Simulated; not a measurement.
System: Li₂O, space group Fm-3m (No. 225) (cell built by us, not taken from a database).

The given structure:
```
CELL_PARAMETERS angstrom
0.00000 2.28637 2.28637
2.28637 0.00000 2.28637
2.28637 2.28637 0.00000
ATOMIC_POSITIONS crystal
O 0.00000 0.00000 0.00000
Li 0.25000 0.25000 0.25000
Li 0.75000 0.75000 0.75000
```

Calculation: Born effective charges by linear response at the zone centre, in units of the proton charge, Cartesian axes of the given cell; DFT, r2SCAN, plane waves, PAW. Level: r2SCAN, no spin polarisation.

periodic directions 3; potentials PAW; wave cutoff 500 eV; k mesh 8×8×8.

Describe the result: the mean Born effective charge of each atom. The cases: O; Li 1; Li 2.

The largest in size is that of O, −1.80 e, and the charges add up to 0.00 e. The charges are isotropic.

```json
{"atom": "O", "mean Born effective charge (e)": "-1.798"}
{"atom": "Li 1", "mean Born effective charge (e)": "0.899"}
{"atom": "Li 2", "mean Born effective charge (e)": "0.899"}
```

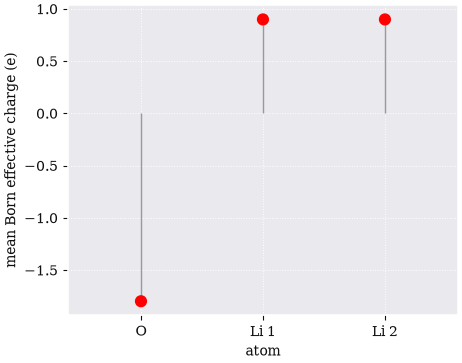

Timing: the run behind this (3 atoms in its input) took 2.4 s on 4 threads of Arm Neoverse V1, with a peak memory of 0.47 GiB. The command was `dft run input.yaml --threads 4 --pin off --max-ram 7372MiB --backend cpu --events-out ev --progress --plain --runs-dir out`. The host was shared, and the program was a development build.
